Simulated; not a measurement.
## Thickness series of a Zn/BN/Cu junction

Wanted: T(E), the conductance and its decay constant for Zn/BN/Cu. The lower electrode is Zn hcp(0001), the upper one Cu fcc(111); the barrier is BN zinc blende(111) (whole bilayers). In the first transport cell, after relaxation, the nearest pair of electrode and barrier is Zn–N at 2.61 Å, at a slant, too long for a bond, at the lower face and Cu–B at 2.49 Å, at a slant, at the upper one. A gap without bonds adds to the barrier. All share a net of side 2.613 Å, which strains the lower electrode by -1.8 %, the upper one by +1.8 % and the barrier by +1.8 %, against typed lattice constants near PBE's. The first steps treat the bulk electrodes alone.

Calculated with an electronic-structure code; PBE DFT, plane waves, PAW files, in the first sound run; inputs show where later runs differ.

### 1. Set-up

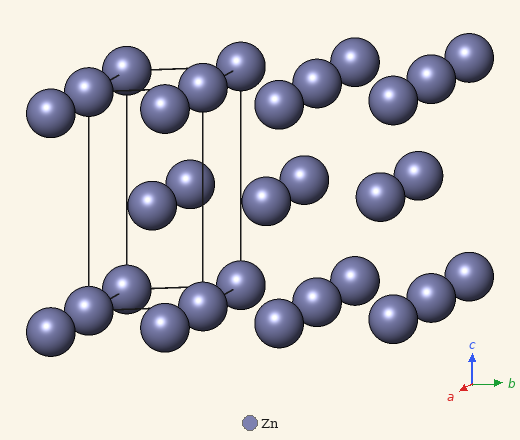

The starting structure, seen slightly off an axis (zinc blue). 2×3×1 cells are drawn. Some periodic images of atoms are drawn too.

### 2. The strained electrode, 2 atoms, electrode Zn hcp(0001)

The electrode is held to the junction's net and relaxed along the normal; its spacing is used for the ideal lead layers.

Input file input.yaml:

```yaml
crystal:
  lattice:
    - [2.613, 0.0, 0.0]
    - [-1.3065, 2.2629243801, 0.0]
    - [0.0, 0.0, 5.0112236842]
  atoms:
    - { symbol: Zn, position: [0.0, 0.0, 0.0] }
    - { symbol: Zn, position: [0.3333333333, 0.6666666667, 0.5] }
kpoints:
  mp_grid: { grid: [18, 18, 6] }
scf:
  occupations: { method: fermi_dirac, width: 0.1 }
  max_iter: 150
hamiltonian:
  xc: pbe
relax:
  f_tol: 0.01
  max_steps: 40
  cell: { fix: [a, b, angles] }
```

Command:

```
$ dft run input.yaml --threads 4 --pin off --max-ram 10240MiB --backend cpu --events-out ev --progress --plain --runs-dir out
```

Numbers of over 12 decimals in the logs are rounded to 6 here.

Output:

```text
Engine: dft, aarch64-unknown-linux-gnu
Pseudopotentials: kind: paw
Pseudopotential: Zn, paw, valence charge 12, recommended cutoff 420 eV (normal), Zn.paw
Functional definition: PBE
  parameter kappa = 0.804
  parameter beta = 0.066725
  exchange = pbe_x(kappa = kappa, mu = beta*pi^2/3)
  correlation = pbe_c(beta = beta)
Crystal: 2 atoms, lattice volume = 29.631 Å³
Basis set: ecut = 420 eV, 599 PW (Γ), exchange–correlation on 36×36×72 points (8 copies of the dense FFT grid, shifted against one another)
Bands: 16, of which v1, the nominal top of the filled ones, is band 12 counted from 1 (11 counted from 0)
Symmetry: 24 space group operations
Space group: P63/mmc (ITA 194), of the structure as read, at distance tolerance 3.1e-5 Å
k-points: 148 of 1944
Non-local potential: Zn, projectors of the file, l = 0: 2, l = 1: 2, l = 2: 3, l = 3: 1
PAW form: soft (Blöchl's): semilocal exchange-correlation on the pseudo side does not see the compensation charge
PAW one-centre angular grid: Zn, 590 points (default); XC on 64 Gauss nodes
Initial density: superposition of atomic densities (neutral atoms: chi_scale 0, normalization atom), corrected by the library's trained network
Initial wavefunctions: pseudopotential atomic-orbital guess
Functional: x = pbe(κ = 0.804, μ = 0.219515), c = pbe(β = 0.066725)
SCF iter   1: F=—  HF=-6638.062721 eV  |F-HF|=—  |Δ(HF+E_count)|=         —  Δρ=1.19e-3  dr2=3.54e-4  ethr=1.77e-3  ⟨swp⟩=5.1  Hψ=11732  notcnv=0
preconditioner: auto → none  [metal: Δε(μ)=0.079 eV  Ē_g=13.316 eV  σ=0.100 eV  W_gap=0.20  n_scr=4 (ndim 8)  ℏωp=33.4 eV  f_vac=0.000  D(μ)=0.41/eV (n_scr^D=2)  sad-step TF]
SCF iter   2: F=—  HF=-6638.063071 eV  |F-HF|=—  |Δ(HF+E_count)|=   3.50e-4  Δρ=7.80e-4  dr2=1.70e-4  ethr=1.48e-6  ⟨swp⟩=2.2  Hψ=5386  notcnv=0
SCF iter   3: F=—  HF=-6638.063137 eV  |F-HF|=—  |Δ(HF+E_count)|=   6.64e-5  Δρ=1.00e-3  dr2=1.59e-4  ethr=7.07e-7  ⟨swp⟩=2.0  Hψ=4151  notcnv=0
SCF iter   4: F=—  HF=-6638.063060 eV  |F-HF|=—  |Δ(HF+E_count)|=   7.71e-5  Δρ=1.77e-4  dr2=4.85e-6  ethr=6.61e-7  ⟨swp⟩=2.0  Hψ=3874  notcnv=0
SCF iter   5: F=—  HF=-6638.063053 eV  |F-HF|=—  |Δ(HF+E_count)|=   7.42e-6  Δρ=7.41e-5  dr2=8.76e-7  ethr=2.02e-8  ⟨swp⟩=2.1  Hψ=4114  notcnv=0
SCF iter   6: F=—  HF=-6638.063053 eV  |F-HF|=—  |Δ(HF+E_count)|=   2.65e-7  Δρ=3.46e-5  dr2=1.89e-7  ethr=3.65e-9  ⟨swp⟩=2.5  Hψ=4024  notcnv=0
SCF iter   7: F=-6638.063053 eV  HF=-6638.063053 eV  |F-HF|=6.38e-9  |Δ(HF+E_count)|=   7.52e-8  Δρ=6.08e-6  dr2=5.83e-9  ethr=4.17e-10  ⟨swp⟩=4.8  Hψ=9293  notcnv=0
SCF 1 converged in 7 iterations: F = -6638.063053 eV  dr2 = 5.83e-9
  greatest PAW one-centre occupation: 0.981 electrons in one spin orbital (limit 2), on the Zn atom at site 1 (counted from 0), in its partial waves of l = 2
relax step   1: F+E_penalty+E_count = -6638.06305256 eV  Δ(F+E_penalty+E_count) = +0.000e0 eV  max|allowed force component| = 5.551e-17 eV/Å  Δτ_max = 0.0000 Å  P = +2.505 GPa  Ω = 29.631 Å³  fix = [a, b, alpha, beta, gamma]  reactions: a +2.618, b +2.618 GPa  (7 SCF iters, dr2 threshold 1.00e-7 eV, accepted)
Crystal: 2 atoms, lattice volume = 30.092 Å³
Basis set: ecut = 420 eV, 623 PW (Γ), exchange–correlation on 36×36×72 points (8 copies of the dense FFT grid, shifted against one another)
Initial density: handed on by an earlier stage of this run
Initial wavefunctions: those handed on with the density
iter 1 solved again at ethr=2.25e-6 eV; its pass at ethr=3.10e-3 eV (dr2=5.40e-4 eV) is discarded
SCF iter   1: F=—  HF=-6638.067375 eV  |F-HF|=—  |Δ(HF+E_count)|=         —  Δρ=1.31e-3  dr2=4.90e-4  ethr=2.25e-6  ⟨swp⟩=2.1  Hψ=16089  notcnv=0
preconditioner: auto → none  [metal: Δε(μ)=0.079 eV  Ē_g=13.261 eV  σ=0.100 eV  W_gap=0.19  n_scr=4 (ndim 8)  ℏωp=33.2 eV  f_vac=0.000  D(μ)=0.43/eV (n_scr^D=2)]
SCF iter   2: F=—  HF=-6638.067260 eV  |F-HF|=—  |Δ(HF+E_count)|=   1.15e-4  Δρ=6.95e-4  dr2=6.78e-5  ethr=2.04e-6  ⟨swp⟩=2.0  Hψ=3967  notcnv=0
SCF iter   3: F=—  HF=-6638.067214 eV  |F-HF|=—  |Δ(HF+E_count)|=   4.58e-5  Δρ=2.27e-4  dr2=1.78e-5  ethr=2.83e-7  ⟨swp⟩=2.0  Hψ=4046  notcnv=0
SCF iter   4: F=—  HF=-6638.067210 eV  |F-HF|=—  |Δ(HF+E_count)|=   4.07e-6  Δρ=5.81e-5  dr2=9.29e-7  ethr=7.40e-8  ⟨swp⟩=2.1  Hψ=4094  notcnv=0
SCF iter   5: F=-6638.067210 eV  HF=-6638.067210 eV  |F-HF|=4.90e-9  |Δ(HF+E_count)|=   8.51e-8  Δρ=8.30e-6  dr2=2.01e-8  ethr=8.33e-10  ⟨swp⟩=4.5  Hψ=8769  notcnv=0
SCF 2 converged in 5 iterations: F = -6638.067210 eV  dr2 = 2.01e-8
relax step   2: F+E_penalty+E_count = -6638.06720974 eV  Δ(F+E_penalty+E_count) = -4.157e-3 eV  max|allowed force component| = 7.864e-17 eV/Å  Δτ_max = 0.0000 Å  P = +1.665 GPa  Ω = 30.092 Å³  energy of the carried Pulay correction = -3.348e-4 eV  fix = [a, b, alpha, beta, gamma]  reactions: a +2.062, b +2.062 GPa  (5 SCF iters, dr2 threshold 2.00e-7 eV, accepted)
Crystal: 2 atoms, lattice volume = 30.376 Å³
iter 1 solved again at ethr=8.18e-7 eV; its pass at ethr=3.10e-3 eV (dr2=1.96e-4 eV) is discarded
SCF iter   1: F=—  HF=-6638.067908 eV  |F-HF|=—  |Δ(HF+E_count)|=         —  Δρ=7.73e-4  dr2=1.78e-4  ethr=8.18e-7  ⟨swp⟩=2.0  Hψ=16101  notcnv=0
preconditioner: auto → none  [metal: Δε(μ)=0.022 eV  Ē_g=13.202 eV  σ=0.100 eV  W_gap=0.06  n_scr=4 (ndim 8)  ℏωp=33.0 eV  f_vac=0.000  D(μ)=0.45/eV (n_scr^D=2)]
SCF iter   2: F=—  HF=-6638.067860 eV  |F-HF|=—  |Δ(HF+E_count)|=   4.78e-5  Δρ=4.19e-4  dr2=2.50e-5  ethr=7.43e-7  ⟨swp⟩=2.0  Hψ=3959  notcnv=0
SCF iter   3: F=—  HF=-6638.067846 eV  |F-HF|=—  |Δ(HF+E_count)|=   1.39e-5  Δρ=1.37e-4  dr2=6.61e-6  ethr=1.04e-7  ⟨swp⟩=2.0  Hψ=4037  notcnv=0
SCF iter   4: F=—  HF=-6638.067845 eV  |F-HF|=—  |Δ(HF+E_count)|=   1.48e-6  Δρ=3.72e-5  dr2=4.09e-7  ethr=2.76e-8  ⟨swp⟩=2.1  Hψ=4085  notcnv=0
SCF iter   5: F=-6638.067845 eV  HF=-6638.067845 eV  |F-HF|=1.94e-9  |Δ(HF+E_count)|=   2.00e-8  Δρ=5.83e-6  dr2=1.00e-8  ethr=8.33e-10  ⟨swp⟩=4.1  Hψ=8379  notcnv=0
SCF 3 converged in 5 iterations: F = -6638.067845 eV  dr2 = 1.00e-8
  greatest PAW one-centre occupation: 0.982 electrons in one spin orbital (limit 2), on the Zn atom at site 1 (counted from 0), in its partial waves of l = 2
relax step   3: F+E_penalty+E_count = -6638.06784462 eV  Δ(F+E_penalty+E_count) = -6.349e-4 eV  max|allowed force component| = 7.864e-17 eV/Å  Δτ_max = 0.0000 Å  P = +1.204 GPa  Ω = 30.376 Å³  energy of the carried Pulay correction = -5.392e-4 eV  fix = [a, b, alpha, beta, gamma]  reactions: a +1.761, b +1.761 GPa  (5 SCF iters, dr2 threshold 2.00e-7 eV, accepted)
[...]
relax step   4: F+E_penalty+E_count = -6638.06783077 eV  Δ(F+E_penalty+E_count) = +1.385e-5 eV  max|allowed force component| = 2.776e-17 eV/Å  Δτ_max = 0.0000 Å  P = +1.153 GPa  Ω = 30.409 Å³  energy of the carried Pulay correction = -5.627e-4 eV  fix = [a, b, alpha, beta, gamma]  reactions: a +1.727, b +1.727 GPa  (4 SCF iters, dr2 threshold 2.03e-8 eV, accepted)
Initial wavefunctions: pseudopotential atomic-orbital guess (no wavefunctions were taken with the density)
iter 1 solved again at ethr=6.91e-8 eV; its pass at ethr=3.10e-3 eV (dr2=1.66e-5 eV) is discarded
SCF iter   1: F=—  HF=-6638.068098 eV  |F-HF|=—  |Δ(HF+E_count)|=         —  Δρ=4.67e-4  dr2=1.57e-6  ethr=6.91e-8  ⟨swp⟩=3.1  Hψ=18992  notcnv=0
preconditioner: auto → none  [metal: Δε(μ)=0.014 eV  Ē_g=13.185 eV  σ=0.100 eV  W_gap=0.04  n_scr=4 (ndim 8)  ℏωp=33.0 eV  f_vac=0.000  D(μ)=0.45/eV (n_scr^D=2)]
SCF iter   2: F=—  HF=-6638.068319 eV  |F-HF|=—  |Δ(HF+E_count)|=   2.21e-4  Δρ=2.41e-4  dr2=9.03e-7  ethr=6.52e-9  ⟨swp⟩=2.0  Hψ=4063  notcnv=0
SCF iter   3: F=—  HF=-6638.068383 eV  |F-HF|=—  |Δ(HF+E_count)|=   6.43e-5  Δρ=7.63e-5  dr2=2.85e-7  ethr=3.76e-9  ⟨swp⟩=2.0  Hψ=4136  notcnv=0
SCF iter   4: F=—  HF=-6638.068389 eV  |F-HF|=—  |Δ(HF+E_count)|=   5.29e-6  Δρ=1.14e-5  dr2=1.52e-9  ethr=1.19e-9  ⟨swp⟩=2.0  Hψ=3987  notcnv=0
SCF iter   5: F=—  HF=-6638.068389 eV  |F-HF|=—  |Δ(HF+E_count)|=   1.62e-7  Δρ=7.17e-7  dr2=4.47e-11  ethr=6.35e-12  ⟨swp⟩=2.6  Hψ=4243  notcnv=0
SCF iter   6: F=-6638.068389 eV  HF=-6638.068389 eV  |F-HF|=4.55e-12  |Δ(HF+E_count)|=  4.54e-10  Δρ=4.51e-8  dr2=2.50e-13  ethr=1.00e-12  ⟨swp⟩=5.5  Hψ=10631  notcnv=0
SCF 5 converged in 6 iterations: F = -6638.068389 eV  dr2 = 2.50e-13
relax step   5: F+E_penalty+E_count = -6638.06838892 eV  Δ(F+E_penalty+E_count) = -5.581e-4 eV  max|allowed force component| = 5.089e-17 eV/Å  Δτ_max = 0.0000 Å  P = +1.152 GPa  Ω = 30.409 Å³  fix = [a, b, alpha, beta, gamma]  reactions: a +1.726, b +1.726 GPa  stress off target by 2.30e-3 GPa on what of the cell is left free  SCF on the basis re-selected at this cell (its energy is not comparable with the rows above)  (6 SCF iters)
basis re-selected at this cell: Δ(F+E_penalty+E_count) = -5.581e-4 eV, ΔP = -0.001 GPa vs the last step (what re-selecting the basis moved, of the pressure what is left beyond the Pulay correction that the steps carried, after the strain that the cell walked since its last selection, with what the two solves' SCF thresholds leave and, on support functions, any second-order correction that the steps lacked; it is no m [...]
SCF converged after 6 iterations
Free energy (F): -6638.068389 eV
Harris-Foulkes:  -6638.068389 eV  (|F-HF|=4.55e-12)
Internal energy: -6638.053951 eV  (E = F + TS)
E sigma→0 (E₀):  -6638.061170 eV
Entropy (-TS):   -0.014438 eV (-7.219 meV/atom)
Fermi energy:    10.920157 eV
--- Per-component energies (eV) ---
  E_band       = 96.757262
  E_kinetic    = 262.228929
  E_local      = -3088.076648  (includes V_loc(G=0)·N_el)
  E_nonlocal   = 1220.426880
  E_hartree    = 1295.013237
  E_xc         = -275.708558
  E_vxc        = -105.599022  (∫ρ·V_xc dr)
  E_paw        = -3648.888554  (= ΣΔE_a)
  E_vpaw       = -782.248595  (= ΣTr[D̂ρ^β])
  E_aug_tail   = -0.000740  (compensation charges beyond the density's cutoff)
  E_ewald      = -2403.048497
  E_smearing   = -0.014438  (= −TS)
  E_closure    = 0.000000  (closes the sum)
  Σ components = -6638.068389   (vs F -6638.068389, Δ=0.00e0)
--- Forces (eV/Å), atoms counted from 1 ---
  atom   1  Zn    -0.00000000    -0.00000000     0.00000000
  atom   2  Zn     0.00000000     0.00000000     0.00000000
  max |Σ_I F_I| component: 5.55e-17 eV/Å
--- Stress (GPa, compression-positive) ---
        1.726134       0.000000       0.000000
       -0.000000       1.726134       0.000000
        0.000000       0.000000       0.002297
  P = ⅓ Tr σ = 1.1515 GPa (11.515 kbar)
--- Relaxed structure (4 steps of the walk, 4 accepted, 1 SCFs on fresh bases) ---
  F+E_penalty+E_count = -6638.06838892 eV   max|allowed force component| = 5.089e-17 eV/Å   (the final SCF, on the basis selected at the relaxed cell)
  cell:  # Å, volume = 30.4089 Å³
    - [2.613000, 0, 0.0]
    - [-1.306500, 2.262924, 0.0]
    - [0.0, 0.0, 5.142696]
  atoms:
    - { symbol: Zn, position: [9.251858539620032e-18, -5.0885221963063406e-17, 0.0] }
    - { symbol: Zn, position: [0.333333, 0.666667, 0.5] }
```

It took 4.2 s on 4 threads of Arm Neoverse V2, shared host; peak memory 0.37 GiB.

Relaxation path:

```
step  energy less that of the first step (eV)  largest force component (eV/Å)  pressure (GPa)  volume (Å³)
   1                                   0.0000                          0.0000            2.51        29.63
   2                                  -0.0042                          0.0000            1.66        30.09
   3                                  -0.0048                          0.0000            1.20        30.38
   4                                  -0.0048                          0.0000            1.15        30.41
  5*                                  -0.0053                          0.0000            1.15        30.41
```

Relaxation steps marked * repeat the geometry before them on a plane-wave basis chosen anew for their cell, so energy and pressure can jump there.

The run keeps the 24 symmetry operations that it works with, so distortions that break them were not tested.

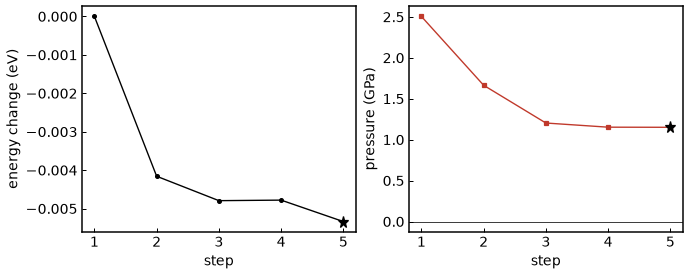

Energy and pressure along the relaxation. Stars mark steps on a basis chosen anew.

```
conventional cell, symmetrised  before  after  change
                         a (Å)   2.613  2.613  +0.0 %
                         b (Å)   2.613  2.613  +0.0 %
                         c (Å)   5.011  5.143  +2.6 %
              volume (Å³/atom)   14.82  15.20  +2.6 %
```

The relaxed structure:

```
Zn
1.0
     2.61300    0.00000    0.00000
    -1.30650    2.26292    0.00000
     0.00000    0.00000    5.14270
Zn
2
Direct
  0.00000 0.00000 0.00000
  0.33333 0.66667 0.50000
```

This step gave:

- free energy: -6638.0684 eV
- Fermi energy: 10.92 eV
- pressure: 1.152 GPa

The cell grew by 2.6 % in volume.

### 3. The strained electrode, 3 atoms, electrode Cu fcc(111)

System of this step: Cu. The structure is trigonal, space group R-3m (No. 166). Conventional cell: a = 2.613 Å, b = 2.613 Å, c = 6.208 Å, α = 90.00°, β = 90.00°, γ = 120.00°. Cu has 12 Cu at 2.56 to 2.61 Å nearest.

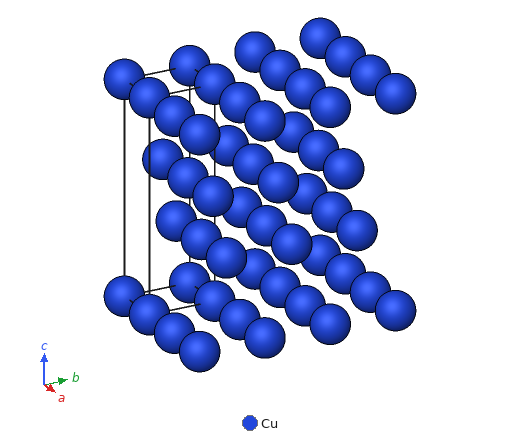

The cell of this step (copper blue). 3×3×1 cells are drawn. Some periodic images of atoms are drawn too.

The electrode is held to the junction's net and relaxed along the normal; its spacing is used for the ideal lead layers.

input.yaml, the sections that differ from step 2:

```yaml
crystal:
  lattice:
    - [2.613, 0.0, 0.0]
    - [-1.3065, 2.2629243801, 0.0]
    - [0.0, 0.0, 6.208123845]
  atoms:
    - { symbol: Cu, position: [0.0, 0.0, 0.0] }
    - { symbol: Cu, position: [0.3333333333, 0.6666666667, 0.3333333333] }
    - { symbol: Cu, position: [0.6666666667, 0.3333333333, 0.6666666667] }
kpoints:
  mp_grid: { grid: [18, 18, 5] }
# scf, hamiltonian, relax: as in step 2
```

Output:

```text
[...]
Crystal: 3 atoms, lattice volume = 36.709 Å³
Basis set: ecut = 420 eV, 759 PW (Γ), exchange–correlation on 36×36×90 points (8 copies of the dense FFT grid, shifted against one another)
Bands: 35, of which v1, the nominal top of the filled ones, is band 29 counted from 1 (28 counted from 0)
Symmetry: 36 space group operations
[...]
k-points: 165 of 1620
[...]
SCF iter   1: F=—  HF=-19875.520435 eV  |F-HF|=—  |Δ(HF+E_count)|=         —  Δρ=6.87e-4  dr2=3.28e-5  ethr=1.77e-3  ⟨swp⟩=5.0  Hψ=18815  notcnv=0  defer=60
[...]
SCF iter   6: F=-19875.520854 eV  HF=-19875.520854 eV  |F-HF|=6.44e-10  |Δ(HF+E_count)|=   6.29e-9  Δρ=1.86e-6  dr2=6.74e-10  ethr=4.48e-11  ⟨swp⟩=2.3  Hψ=17110  notcnv=0
SCF 1 converged in 6 iterations: F = -19875.520854 eV  dr2 = 6.74e-10
[...]
relax step   1: F+E_penalty+E_count = -19875.52085419 eV  Δ(F+E_penalty+E_count) = +0.000e0 eV  max|allowed force component| = 4.279e-27 eV/Å  Δτ_max = 0.0000 Å  P = -2.917 GPa  Ω = 36.709 Å³  fix = [a, b, alpha, beta, gamma]  reactions: a -4.297, b -4.297 GPa  (6 SCF iters, dr2 threshold 1.00e-7 eV, accepted)
Crystal: 3 atoms, lattice volume = 36.698 Å³
[...]
SCF iter   6: F=-19875.520870 eV  HF=-19875.520870 eV  |F-HF|=0.00e0  |Δ(HF+E_count)|=  3.27e-11  Δρ=1.60e-7  dr2=6.61e-12  ethr=1.00e-12  ⟨swp⟩=1.9  Hψ=13328  notcnv=0
SCF 2 converged in 6 iterations: F = -19875.520870 eV  dr2 = 6.61e-12
relax step   2: F+E_penalty+E_count = -19875.52087006 eV  Δ(F+E_penalty+E_count) = -1.587e-5 eV  max|allowed force component| = 2.030e-27 eV/Å  Δτ_max = 0.0000 Å  P = -2.880 GPa  Ω = 36.698 Å³  energy of the carried Pulay correction = +7.803e-6 eV  fix = [a, b, alpha, beta, gamma]  reactions: a -4.274, b -4.274 GPa  (6 SCF iters, dr2 threshold 6.25e-8 eV, accepted)
Crystal: 3 atoms, lattice volume = 36.684 Å³
Basis set: ecut = 420 eV, 747 PW (Γ), exchange–correlation on 36×36×90 points (8 copies of the dense FFT grid, shifted against one another)
[...]
SCF iter   6: F=-19875.520885 eV  HF=-19875.520885 eV  |F-HF|=7.28e-12  |Δ(HF+E_count)|=  8.00e-11  Δρ=2.42e-7  dr2=1.58e-11  ethr=1.00e-12  ⟨swp⟩=1.3  Hψ=15100  notcnv=0
SCF 3 converged in 6 iterations: F = -19875.520885 eV  dr2 = 1.58e-11
relax step   3: F+E_penalty+E_count = -19875.52088482 eV  Δ(F+E_penalty+E_count) = -1.476e-5 eV  max|allowed force component| = 3.059e-28 eV/Å  Δτ_max = 0.0000 Å  P = -2.828 GPa  Ω = 36.684 Å³  energy of the carried Pulay correction = +1.851e-5 eV  fix = [a, b, alpha, beta, gamma]  reactions: a -4.242, b -4.242 GPa  (6 SCF iters, dr2 threshold 2.09e-8 eV, accepted)
[...]
SCF iter   8: F=-19875.520864 eV  HF=-19875.520864 eV  |F-HF|=3.64e-12  |Δ(HF+E_count)|=    0.00e0  Δρ=4.01e-10  dr2=2.38e-17  ethr=1.00e-12  ⟨swp⟩=2.1  Hψ=15792  notcnv=0
SCF 4 converged in 8 iterations: F = -19875.520864 eV  dr2 = 2.38e-17
relax step   4: F+E_penalty+E_count = -19875.52086432 eV  Δ(F+E_penalty+E_count) = +2.050e-5 eV  max|allowed force component| = 3.740e-29 eV/Å  Δτ_max = 0.0000 Å  P = -2.827 GPa  Ω = 36.684 Å³  fix = [a, b, alpha, beta, gamma]  reactions: a -4.241, b -4.241 GPa  stress off target by 1.87e-3 GPa on what of the cell is left free  SCF on the basis re-selected at this cell (its energy is not comparable with the rows above)  (8 SCF iters)
basis re-selected at this cell: Δ(F+E_penalty+E_count) = +2.050e-5 eV, ΔP = +0.001 GPa vs the last step (what re-selecting the basis moved, of the pressure what is left beyond the Pulay correction that the steps carried, after the strain that the cell walked since its last selection, with what the two solves' SCF thresholds leave and, on support functions, any second-order correction that the steps lacked; it is no m [...]
SCF converged after 8 iterations
Free energy (F): -19875.520864 eV
[...]
Internal energy: -19875.491907 eV  (E = F + TS)
E sigma→0 (E₀):  -19875.506385 eV
Entropy (-TS):   -0.028958 eV (-9.653 meV/atom)
Fermi energy:    16.059552 eV
[...]
--- Stress (GPa, compression-positive) ---
       -4.241479      -0.000000       0.000000
       -0.000000      -4.241479      -0.000000
        0.000000      -0.000000       0.001870
  P = ⅓ Tr σ = -2.8270 GPa (-28.270 kbar)
--- Relaxed structure (3 steps of the walk, 3 accepted, 1 SCFs on fresh bases) ---
[...]
cell:  # Å, volume = 36.6842 Å³
    - [2.613000, 0, 0]
    - [-1.306500, 2.262924, 0]
    - [0, 0, 6.203967]
  atoms:
    - { symbol: Cu, position: [0, 0, 0] }
    - { symbol: Cu, position: [0.333333, 0.666667, 0.333333] }
    - { symbol: Cu, position: [0.666667, 0.333333, 0.666667] }
```

The job ended after 7.7 s (4 threads; peak memory 0.46 GiB).

Little changed from the start: no atom moved by 0.005 Å and no cell edge by 0.1 %.

Numbers from this step:

```yaml
free_energy: -19875.5209 eV
fermi_energy: 16.06 eV
pressure: -2.827 GPa
```

(Continued in part 2 of 6.)

[Logs are printed without paths, hosts, clocks, repeated set-up lines and the standing remarks that a program may print on its own settings, such as how far it seeks lower states.]

[Hosts, paths, dates, database ids (printed as entryN), source tags and the programs' standing remarks are cut or masked in the printed files.]
